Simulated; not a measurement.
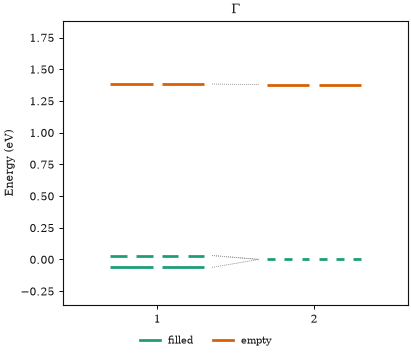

Levels at Γ, each bar one state with spin counted. Zero is the valence top without spin-orbit coupling, and the two sets are aligned on the mean of the six top valence states at Γ.

System: zincblende InP, space group F-43m, 2 atoms in the primitive cell, relaxed with r2SCAN, then under −2 % hydrostatic strain; cubic a = 5.789 Å. Run without spin-orbit coupling: r2SCAN, built-in PAW set, 8×8×8 k mesh, 500 eV cutoff, fixed occupations. Run with it: r2SCAN, built-in PAW set, 8×8×8 k mesh, 500 eV cutoff, Fermi-Dirac smearing of 0.02 eV. Neither carries moments.

Which column includes spin-orbit coupling?

Column 1: it splits levels that are degenerate in column 2.

How does spin-orbit coupling split the valence top at Γ?

The threefold valence top at Γ (six states with spin) splits into a fourfold level on top and a twofold one 0.093 eV below it, the split-off level.

What happens to the direct gaps?

The vertical gap goes from 1.38 to 1.35 eV at Γ. A third of the splitting is 0.03 eV, which accounts for the change at Γ: the fourfold level rises by about that much.

And the smallest gap over all k points computed?

It narrows from 1.38 eV (valence top at Γ, conduction bottom at Γ) to 1.35 eV.

The PAW data sets were made with another functional. LDA, GGA and most meta-GGA functionals understate gaps.

Time and hardware: of two timed runs behind this (inputs of 2 atoms), the shorter needed 2.2 s of wall time and the longer 5.7 s, on 2 threads of AMD EPYC 7R13 (Zen 3), plus one NVIDIA H100 GPU for one of the runs. For example: r2SCAN single point, 2.2 s on 2 threads. The hosts were shared with other jobs. The program was a development build.
